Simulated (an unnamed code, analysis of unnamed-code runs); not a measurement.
**Sn_As under the (101) surface of Li3As: energy against depth**

How does the energy of Sn_As change with depth under the (101) face of Li3As? Model: a cell of 48 host atoms with 1 As taken out and 1 Sn put in, a symmetric slab with vacuum.

Program: the unnamed code. Level of theory: plane-wave PAW DFT, PBEsol; a slab with vacuum, neutral defects. Results are calculated unless marked as measured.

### Step 1. The starting structure

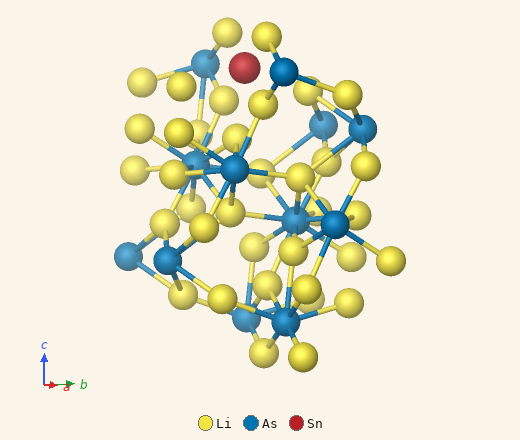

The cell as given, from the side, with the c axis up (lithium yellow, arsenic blue, tin red). Bonds to atoms that aren't drawn are left out. Some periodic images of atoms are drawn too.

The cell holds 48 atoms: 36 Li, 11 As and 1 Sn. Cell: a = 8.683 Å, b = 8.879 Å, c = 23.000 Å, α = 90.0°, β = 90.0°, γ = 75.8°. It derives from Li3As (space group P6_3/mmc), repeated 2×1×1. Vacuum lies along c. Nearest the centre at fractional (0.446, 0.214, 0.701): Sn24 at 0.00 Å, Li42 at 2.49 Å, Li18 at 2.49 Å, Li39 at 2.51 Å, Li15 at 2.52 Å, Li37 at 2.54 Å, Li14 at 2.60 Å, Li17 at 2.61 Å.

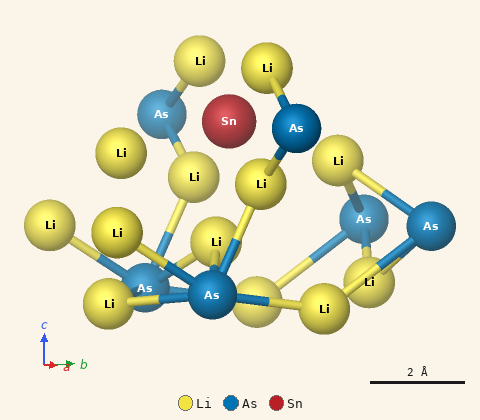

The atoms within 5 Å of the centre. Bonds to atoms that aren't drawn are left out.

Structure file:

```xyz
48
Lattice="8.6829 0.0000 0.0000 2.1707 8.6099 0.0000 0.0000 0.0000 23.0000" Properties=species:S:1:pos:R:3
Li    2.1702    2.9825    9.4606
Li    2.1712    5.1374    7.5298
Li    4.3413    8.8327    7.7415
Li    4.3415    2.5936    5.6590
Li    4.3414    2.7292    8.1438
Li    4.3404    5.9964    9.1387
Li    4.3411    5.0255   12.6285
Li    4.3406    8.1228   10.3613
Li    4.3397    1.2960   10.8356
Li    2.1699    5.4212   10.7465
Li    2.1715    3.2400   12.1548
Li    2.1707    7.7267   12.2446
Li    2.1703    8.0094   15.4587
Li    4.3410    1.5504   13.5310
Li    2.1706    1.8074   14.8469
Li    4.3421    7.1512   13.8534
Li    4.3424    4.3121   15.2481
Li    2.1703    1.9393   17.3322
As    2.1703    2.6874    6.8749
As    2.1706    7.4765    9.0912
As    4.3411    3.8328   10.4976
As    2.1700    0.7039   12.4925
As    2.1704    5.6703   13.8983
Sn    4.3414    1.8466   16.1164
Li    6.5115    2.9740    9.4644
Li    6.5131    5.1321    7.5353
Li    8.6825    8.8300    7.7430
Li    8.6822    2.5911    5.6593
Li    8.6823    2.7299    8.1439
Li    8.6840    5.9964    9.1380
Li    8.6827    5.0233   12.6290
Li    8.6828    8.1220   10.3618
Li    8.6830    1.2963   10.8357
Li    6.5119    5.4182   10.7435
Li    6.5102    3.2412   12.1581
Li    6.5115    7.7234   12.2410
Li    6.5133    8.0052   15.4641
Li    8.6825    1.5576   13.5285
Li    6.5121    1.8028   14.8472
Li    8.6822    7.1505   13.8507
Li    8.6808    4.3146   15.2489
Li    6.5124    1.9418   17.3320
As    6.5117    2.6836    6.8756
As    6.5118    7.4758    9.0928
As    8.6820    3.8326   10.4975
As    6.5118    0.7045   12.4917
As    6.5119    5.6697   13.9004
As    8.6827    1.8496   16.1155
```

The cell's shortest repeat is 8.7 Å.

### Step 2. The clean slab

The slab is cut stoichiometric, symmetric and without a dipole, at the in-plane lattice of the database's bulk structure, and all its atoms relax. Miller indices refer to pymatgen's conventional standard cell, whose axes can be ordered otherwise than in the space-group symbol.

File slab/input.yaml:

```yaml
crystal:
  lattice:
    - [4.341471, 0.0, 0.0]
    - [2.170736, 8.609921, 0.0]
    - [0.0, 0.0, 23.0]
  atoms:
    - { symbol: Li, position: [0.3151224, 0.3697552, 0.3897046] }
    - { symbol: Li, position: [0.1127959, 0.7744083, 0.3161743] }
    - { symbol: Li, position: [0.5143328, 0.9713344, 0.3409611] }
    - { symbol: Li, position: [0.780224, 0.4395521, 0.316451] }
    - { symbol: Li, position: [0.9135855, 0.1728291, 0.3649178] }
    - { symbol: Li, position: [0.6476943, 0.7046114, 0.3894279] }
    - { symbol: Li, position: [0.7197754, 0.5604491, 0.5367651] }
    - { symbol: Li, position: [0.5174489, 0.9651022, 0.4632349] }
    - { symbol: Li, position: [0.9189858, 0.1620283, 0.4880217] }
    - { symbol: Li, position: [0.184877, 0.630246, 0.4635116] }
    - { symbol: Li, position: [0.3182385, 0.363523, 0.5119783] }
    - { symbol: Li, position: [0.0523473, 0.8953053, 0.5364884] }
    - { symbol: Li, position: [0.1244285, 0.7511431, 0.6838257] }
    - { symbol: Li, position: [0.922102, 0.1557961, 0.6102954] }
    - { symbol: Li, position: [0.3236389, 0.3527222, 0.6350822] }
    - { symbol: Li, position: [0.58953, 0.8209399, 0.6105721] }
    - { symbol: Li, position: [0.7228915, 0.5542169, 0.6590389] }
    - { symbol: Li, position: [0.4570004, 0.0859992, 0.683549] }
    - { symbol: As, position: [0.378687, 0.2426259, 0.2916642] }
    - { symbol: As, position: [0.0492312, 0.9015375, 0.4142147] }
    - { symbol: As, position: [0.7833401, 0.4333199, 0.4387248] }
    - { symbol: As, position: [0.4538843, 0.0922315, 0.5612752] }
    - { symbol: As, position: [0.1879931, 0.6240138, 0.5857853] }
    - { symbol: As, position: [0.8585373, 0.2829254, 0.7083358] }
basis:
  ecutwfc: 420
  xc_grid: 2
hamiltonian:
  xc: pbesol
kpoints:
  mp_grid: { grid: [2, 2, 1] }
scf:
  occupations: { method: fermi_dirac, width: 0.01 }
  max_iter: 80
relax:
  f_tol: 0.01
  max_steps: 100
  random_displacement: { amplitude: 0.03, seed: 8060 }
output:
  forces: true
  eigenvalues: true
```

Started as:

```bash
dft run input.yaml --threads 4 --pin off --max-ram 18841MiB --backend cpu --events-out ev --progress --plain --runs-dir out
```

Numbers of over 12 decimals in the logs are rounded to 6 here.

What it wrote:

```text
[... repeated set-up lines and file paths are left out, and long positions are rounded to six places ...]
The last accepted step is kept in <dir> (removed where the run ends without a failure and the disk answers)
Engine: dft, aarch64-unknown-linux-gnu
Pseudopotentials: kind: paw
Pseudopotential: Li, paw, valence charge 3, recommended cutoff 420 eV (normal), Li.paw
Pseudopotential: As, paw, valence charge 15, recommended cutoff 420 eV (normal), As.paw
Functional definition: PBEsol
  exchange = pbesol_x
  correlation = pbesol_c
Crystal: 24 atoms, lattice volume = 859.734 Å³
Basis set: ecut = 420 eV, 16779 PW (Γ), exchange–correlation on 60×120×320 points (8 copies of the dense FFT grid, shifted against one another)
Bands: 96, of which v1, the nominal top of the filled ones, is band 72 counted from 1 (71 counted from 0)
Symmetry: 1 space group operations
k-points: 4
Non-local potential: Li, projectors of the file, l = 0: 3, l = 1: 2, l = 2: 1
Non-local potential: As, projectors of the file, l = 0: 2, l = 1: 2, l = 2: 3, l = 3: 1
PAW form: soft (Blöchl's): semilocal exchange-correlation on the pseudo side does not see the compensation charge
PAW frozen core: As, regenerated for the run's functional, and the local potential with it (the file was generated under x = pbe(κ = 0.804, μ = 0.219515), c = pbe(β = 0.066725))
PAW one-centre angular grid: Li, 110 points (default); XC on 64 Gauss nodes
PAW one-centre angular grid: As, 590 points (default); XC on 64 Gauss nodes
Initial density: superposition of atomic densities (neutral atoms: chi_scale 0, normalization atom), corrected by the library's trained network
Initial wavefunctions: pseudopotential atomic-orbital guess
Functional: x = pbesol(κ = 0.804, μ = 0.123457), c = pbesol(β = 0.046)
SCF iter   1: F=—  HF=-32540.922361 eV  |F-HF|=—  |Δ(HF+E_count)|=         —  Δρ=4.85e-3  dr2=1.15e0  ethr=1.77e-3  ⟨swp⟩=8.8  Hψ=1896  notcnv=0  defer=40
preconditioner: auto → LDOS  [metal: Δε(μ)=0.015 eV  Ē_g=7.156 eV  σ=0.010 eV  W_gap=0.32  n_scr=134 (ndim 8)  ℏωp=8.8 eV  f_vac=0.478  D(μ)=45.16/eV (n_scr^D=420)  β→1.0]
SCF iter   2: F=—  HF=-32540.871800 eV  |F-HF|=—  |Δ(HF+E_count)|=   5.06e-2  Δρ=3.26e-3  dr2=3.61e-1  ethr=8.00e-4  ⟨swp⟩=2.0  Hψ=475  notcnv=0  defer=65
SCF iter   3: F=—  HF=-32540.857625 eV  |F-HF|=—  |Δ(HF+E_count)|=   1.42e-2  Δρ=2.63e-3  dr2=3.79e-1  ethr=2.51e-4  ⟨swp⟩=2.0  Hψ=428  notcnv=0  defer=65
SCF iter   4: F=—  HF=-32540.851476 eV  |F-HF|=—  |Δ(HF+E_count)|=   6.15e-3  Δρ=1.66e-3  dr2=1.77e-1  ethr=2.51e-4  ⟨swp⟩=1.0  Hψ=319  notcnv=0  defer=65
SCF iter   5: F=—  HF=-32540.843915 eV  |F-HF|=—  |Δ(HF+E_count)|=   7.56e-3  Δρ=9.25e-4  dr2=5.83e-2  ethr=1.23e-4  ⟨swp⟩=1.2  Hψ=321  notcnv=0  defer=65
[...]
SCF converged after 7 iterations
Free energy (F): -32544.013281 eV
Harris-Foulkes:  -32544.013281 eV  (|F-HF|=2.49e-8)
Internal energy: -32544.013281 eV  (E = F + TS)
E sigma→0 (E₀):  -32544.013281 eV
Fermi energy:    0.709468 eV
--- Per-component energies (eV) ---
  E_band       = -3802.408305
  E_kinetic    = 1020.829497
  E_local      = -73182.621711  (includes V_loc(G=0)·N_el)
  E_nonlocal   = -4604.219422
  E_hartree    = 36260.017177
  E_xc         = -664.220875
  E_vxc        = -725.121976  (∫ρ·V_xc dr)
  E_paw        = -11115.132561  (= ΣΔE_a)
  E_vpaw       = 1168.737919  (= ΣTr[D̂ρ^β])
  E_aug_tail   = 0.000314  (compensation charges beyond the density's cutoff)
  E_ewald      = 19735.535727
  E_core_change = 5.798572  (= ΣΔE_core)
  E_smearing   = -0.000000  (= −TS)
  E_closure    = 0.000000  (closes the sum)
  Σ components = -32544.013281   (vs F -32544.013281, Δ=0.00e0)
--- Forces (eV/Å), atoms counted from 1 ---
  atom   1  Li    -0.00000295     0.00256744     0.00149287
  atom   2  Li    -0.00001610     0.00104876     0.00053273
  atom   3  Li     0.00000458    -0.00280473    -0.00199381
  atom   4  Li     0.00000066    -0.00017221    -0.00027855
  atom   5  Li    -0.00000896    -0.00180295     0.00166178
  atom   6  Li     0.00002120    -0.00203966    -0.00025816
  atom   7  Li     0.00000811    -0.00101368     0.00073103
  atom   8  Li    -0.00000387    -0.00070338    -0.00011505
[...]
atom  21  As    -0.00001807    -0.00246218     0.00372907
  atom  22  As     0.00001587    -0.00113301     0.00207513
  atom  23  As    -0.00005439    -0.00115722     0.00286899
  atom  24  As    -0.00000424    -0.00054110     0.00148932
  max |Σ_I F_I| component: 1.59e-4 eV/Å
--- Band table (eV) ---
  k-point 0: bands = ["-45.7860", "-45.7688", "-45.5006", "-45.4920", [... 88 left out ...] "4.8194", "5.0924", "5.1667", "5.2255"]
  k-point 1: bands = ["-45.7860", "-45.7688", "-45.5006", "-45.4920", [... 88 left out ...] "4.9830", "5.1120", "5.2173", "5.2580"]
  [... further k-points left out ...]
--- Relaxed structure (20 steps of the walk, 20 accepted, 0 SCFs on fresh bases) ---
  F+E_penalty+E_count = -32544.01328089 eV   max|allowed force component| = 5.554e-3 eV/Å
  atoms:
    - { symbol: Li, position: [0.327451, 0.344961, 0.413450] }
    - { symbol: Li, position: [0.205539, 0.588786, 0.332930] }
    - { symbol: Li, position: [0.487966, 1.023925, 0.337254] }
    - { symbol: Li, position: [0.852189, 0.295486, 0.248996] }
    - { symbol: Li, position: [0.845565, 0.308735, 0.355031] }
    - { symbol: Li, position: [0.648494, 0.702868, 0.399710] }
    - { symbol: Li, position: [0.709461, 0.580942, 0.549091] }
    - { symbol: Li, position: [0.526359, 0.947139, 0.450237] }
[...]
- { symbol: Li, position: [0.390900, 0.218043, 0.644486] }
    - { symbol: Li, position: [0.587407, 0.825052, 0.599939] }
    - { symbol: Li, position: [0.748529, 0.502762, 0.662238] }
    - { symbol: Li, position: [0.384760, 0.230323, 0.750586] }
    - { symbol: As, position: [0.346599, 0.306665, 0.301818] }
    - { symbol: As, position: [0.065441, 0.868975, 0.398707] }
    - { symbol: As, position: [0.777183, 0.445498, 0.455226] }
    - { symbol: As, position: [0.458880, 0.082089, 0.544078] }
    - { symbol: As, position: [0.170853, 0.658160, 0.600916] }
    - { symbol: As, position: [0.890222, 0.219399, 0.697820] }
```

Run time: 1.9 min. Hardware: 4 threads of Arm Neoverse V2, shared host; peak memory 1.9 GiB; 7.5 min of CPU time.

The steps of the relaxation:

```
step  energy less that of the first step (eV)  largest force component (eV/Å)
   1                                   0.0000                          0.7925
   2                                  -0.6629                          0.3580
   3                                  -0.9987                          0.1653
   4                                  -1.1332                          0.2274
   5                                  -1.3034                          0.2520
   6                                  -1.5272                          0.3049
   7                                  -1.7460                          0.3564
   8                                  -2.0127                          0.3906
   9                                  -2.3041                          0.3985
  10                                  -2.6056                          0.4060
  11                                  -2.8452                          0.3331
  12                                  -3.0195                          0.1787
  13                                  -3.0896                          0.1085
  14                                  -3.1286                          0.1601
  15                                  -3.1542                          0.0888
  16                                  -3.1685                          0.0255
  17                                  -3.1691                          0.0611
  18                                  -3.1736                          0.0125
  19                                  -3.1743                          0.0036
  20                                  -3.1745                          0.0056
```

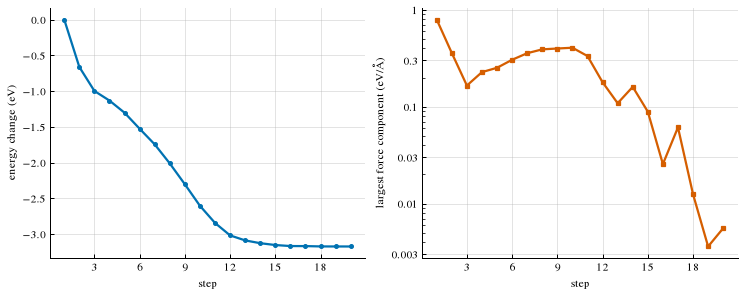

Energy and largest force along the relaxation.

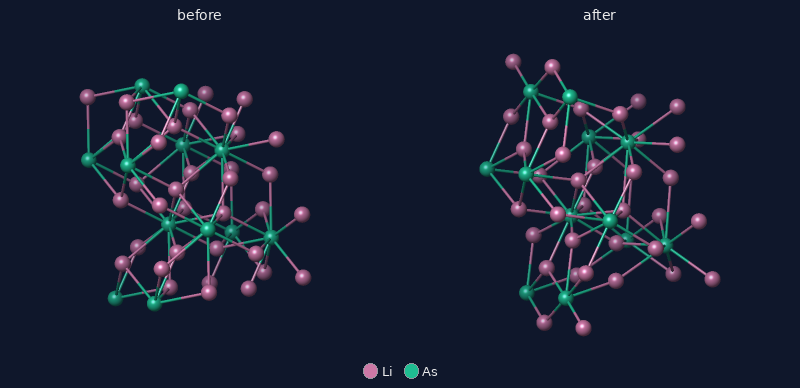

The structure before and after the relaxation, drawn at the same scale.

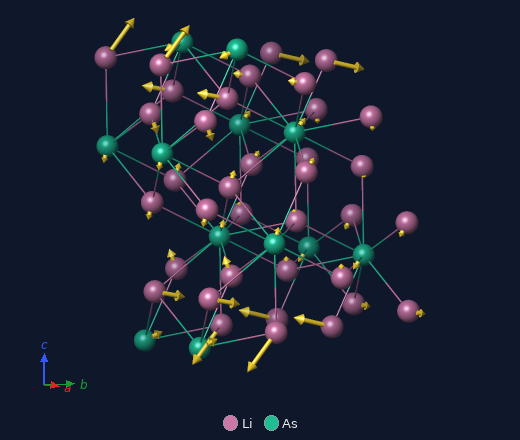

Displacements in the relaxation from the typed sites, scaled, the mean shift taken out; the longest in the cell stands for 1.99 Å. 2×1×1 cells are drawn.

The atoms that moved most (Å, from the sites as typed, ahead of the random displacement, the mean shift of all atoms taken out):

| atom | dx | dy | dz | length |
| --- | --- | --- | --- | --- |
| Li4 | 0.000 | -1.245 | -1.547 | 1.986 |
| Li18 | 0.000 | 1.238 | 1.546 | 1.981 |
| Li2 | 0.000 | -1.603 | 0.390 | 1.650 |
| Li13 | 0.000 | 1.592 | -0.375 | 1.636 |
| Li5 | 0.000 | 1.165 | -0.223 | 1.186 |
| Li15 | 0.000 | -1.165 | 0.221 | 1.185 |
| As24 | 0.000 | -0.552 | -0.237 | 0.601 |
| As19 | 0.000 | 0.546 | 0.238 | 0.596 |

Final coordinates:

```xyz
24
Lattice="4.3415 0.0000 0.0000 2.1707 8.6099 0.0000 0.0000 0.0000 23.0000" Properties=species:S:1:pos:R:3
Li    2.1704    2.9701    9.5094
Li    2.1704    5.0694    7.6574
Li    4.3412    8.8159    7.7569
Li    4.3412    2.5441    5.7269
Li    4.3412    2.6582    8.1657
Li    4.3412    6.0516    9.1933
Li    4.3412    5.0019   12.6291
Li    4.3412    8.1548   10.3554
Li    4.3412    1.2985   10.8269
Li    2.1704    5.4028   10.7887
Li    2.1704    3.2455   12.1717
Li    2.1704    7.7393   12.1909
Li    2.1704    8.0642   15.3485
Li    4.3411    1.5492   13.4875
Li    2.1704    1.8773   14.8232
Li    4.3412    7.1036   13.7986
Li    4.3411    4.3287   15.2315
Li    2.1704    1.9831   17.2635
As    2.1704    2.6404    6.9418
As    2.1704    7.4818    9.1703
As    4.3412    3.8357   10.4702
As    2.1704    0.7068   12.5138
As    2.1704    5.6667   13.8211
As    4.3411    1.8890   16.0499
```

With the common shift taken out, atoms move by up to 1.99 Å from the bulk-cut sites, and by up to 1.55 Å along the normal.

On a dense mesh the slab's energy differs by 40 meV an atom, so the supercells take one more k-point along each vector.

### Step 3. Does the supercell reconstruct?

The clean supercell is relaxed from displaced atoms, since a reconstruction that only the larger cell allows would otherwise be counted to the defect.

File pristine.relax/input.yaml:

```yaml
crystal:
  lattice:
    - [8.682942, 0.0, 0.0]
    - [2.170736, 8.609921, 0.0]
    - [0.0, 0.0, 23.0]
  atoms:
    - { symbol: Li, position: [0.1637257, 0.34496106, 0.4134504] }
    - { symbol: Li, position: [0.10276927, 0.58878618, 0.33293028] }
    - { symbol: Li, position: [0.24398321, 1.02392534, 0.33725448] }
    - { symbol: Li, position: [0.42609441, 0.2954858, 0.24899567] }
[... 38 atom lines left out ...]
    - { symbol: As, position: [0.6732996, 0.30666522, 0.30181834] }
    - { symbol: As, position: [0.53272032, 0.86897506, 0.39870669] }
    - { symbol: As, position: [0.88859133, 0.44549844, 0.45522645] }
    - { symbol: As, position: [0.72944014, 0.0820887, 0.54407787] }
    - { symbol: As, position: [0.5854264, 0.65816021, 0.60091561] }
    - { symbol: As, position: [0.94511088, 0.21939927, 0.69781997] }
basis:
  ecutwfc: 420
  xc_grid: 2
hamiltonian:
  xc: pbesol
kpoints:
  mp_grid: { grid: [2, 3, 1] }
scf:
  occupations: { method: fermi_dirac, width: 0.01 }
  max_iter: 100
output:
  forces: true
relax:
  f_tol: 0.015
  max_steps: 80
  random_displacement: { amplitude: 0.05, seed: 8069 }
```

What it wrote:

```text
[...]
Crystal: 48 atoms, lattice volume = 1719.467 Å³
Basis set: ecut = 420 eV, 33591 PW (Γ), exchange–correlation on 120×120×320 points (8 copies of the dense FFT grid, shifted against one another)
Bands: 192, of which v1, the nominal top of the filled ones, is band 144 counted from 1 (143 counted from 0)
Symmetry: 1 space group operations
k-points: 4 of 6 (time reversal used)
[...]
SCF iter   1: F=—  HF=-65089.645204 eV  |F-HF|=—  |Δ(HF+E_count)|=         —  Δρ=1.52e-3  dr2=6.06e-2  ethr=1.77e-3  ⟨swp⟩=7.5  Hψ=3194  notcnv=0  defer=99
[...]
SCF iter   7: F=-65089.636523 eV  HF=-65089.636522 eV  |F-HF|=7.56e-7  |Δ(HF+E_count)|=   7.99e-6  Δρ=5.88e-6  dr2=3.26e-6  ethr=1.95e-9  ⟨swp⟩=4.0  Hψ=1930  notcnv=0
SCF 1 converged in 7 iterations: F = -65089.636523 eV  dr2 = 3.26e-6
[...]
- { symbol: Li, position: [0.353745, 0.584869, 0.549118] }
    - { symbol: Li, position: [0.263752, 0.944608, 0.450543] }
[...]
- { symbol: As, position: [0.171631, 0.313319, 0.298962] }
    - { symbol: As, position: [0.032604, 0.869540, 0.395323] }
    - { symbol: As, position: [0.388383, 0.446350, 0.456471] }
    - { symbol: As, position: [0.229191, 0.082939, 0.543206] }
    - { symbol: As, position: [0.085025, 0.659766, 0.604325] }
    - { symbol: As, position: [0.446083, 0.215655, 0.700768] }
[...]
- { symbol: Li, position: [0.697351, 0.210572, 0.645585] }
    - { symbol: Li, position: [0.792001, 0.831687, 0.602255] }
    - { symbol: Li, position: [0.874188, 0.502310, 0.663047] }
    - { symbol: Li, position: [0.693346, 0.226721, 0.753619] }
    - { symbol: As, position: [0.671737, 0.312872, 0.298993] }
    - { symbol: As, position: [0.532599, 0.869469, 0.395394] }
    - { symbol: As, position: [0.888318, 0.446326, 0.456466] }
    - { symbol: As, position: [0.729213, 0.083015, 0.543170] }
    - { symbol: As, position: [0.585056, 0.659691, 0.604418] }
    - { symbol: As, position: [0.945977, 0.216011, 0.700725] }
[key lines of the parts left out:]
SCF converged after 7 iterations
Free energy (F): -65089.924555 eV
Fermi energy:    0.717121 eV
```

Elapsed: 2.6 min, on 4 threads; peak memory 4.5 GiB; 8.4 min of CPU time.

Atoms end at most 0.14 Å from the small cell's positions, with the small cell's period kept: the change of k-points moves them, and the defects are built on these positions.

(Continued in part 2 of 3.)

[Logs are printed without paths, hosts, clocks, repeated set-up lines and the standing remarks that a program may print on its own settings, such as how far it seeks lower states.]

[Hosts, paths, dates, database ids (printed as entryN), source tags and the programs' standing remarks are cut or masked in the printed files.]

[Maps of the electrostatic potential energy from the unnamed code leave out the sawtooth potential of an applied field or a dipole correction, so their vacuum need not be flat.]
